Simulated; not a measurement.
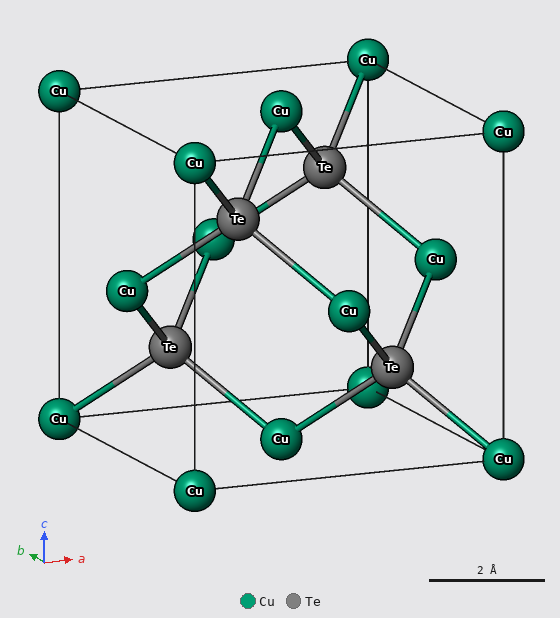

Reference structure: crystalline CuTe (built on the zincblende type). A ball-and-stick model of the conventional cell (4 times the calculation's cell), seen slightly off an axis. Lengths and directions refer to the drawn axes.

Theory: DFT PBE, scalar-relativistic, plane waves, PAW. Settings: plane-wave cutoff 420 eV; k-point mesh 10 × 10 × 10; occupations gaussian; smearing width 0.05 eV; collinear spin.

The variant: The cell is strained by +1.9 % along [1 −1 2], +0.6 % along [3 −1 −2], −0.5 % roughly along [2 3 1] (volume +2.0 %) and atoms are displaced by 0.10 Å relative to the cell: Cu 0.10 Å roughly along [0 2 1], Te 0.10 Å roughly along [0 −2 −1]. No relaxation follows.

**Predict the response.**

It costs 54.2 meV per atom. Pressure: 0.0 GPa before, 0.1 GPa after. The principal stresses (compression positive) are 5.2 GPa along [2 −1 −2], −1.1 GPa along [1 3 −1], −3.8 GPa along [1 0 1]. The largest forces, 1.1 eV/Å, act on Cu and Te; on the Te atom it points along [−1 2 1]. The forces mostly point back along the displacements (cosine −0.97). Both are metals. Near-neighbour distances before and after: Cu–Te 2.553 → 2.405 to 2.698 Å. The space group (tolerance 0.01 Å) goes from F-43m (No. 216) to P1 (No. 1).

The changed structure in the same view:

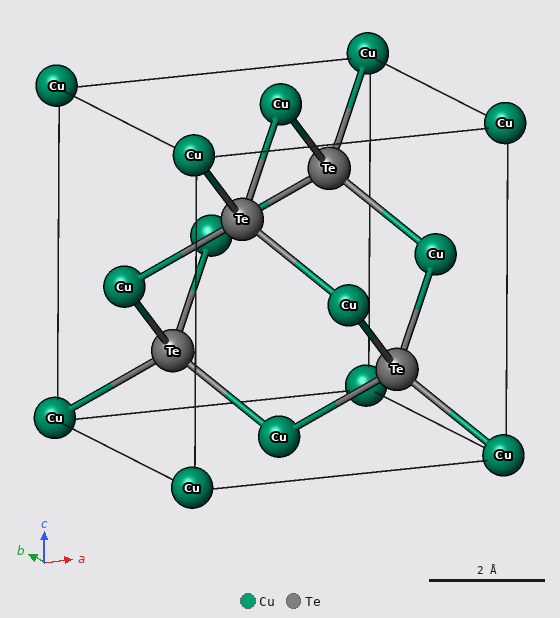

Of two timed runs behind this (PBE single point; inputs of 2 atoms), the shorter needed 6.7 s of wall time and the longer 73 s, on 2 threads of Arm Neoverse V2. Launch command: `dft run input.yaml --threads 2 --pin off --max-ram 2662MiB --backend cpu --events-out ev --progress --plain --runs-dir out`. The hosts were shared with other jobs. The program was a development build.
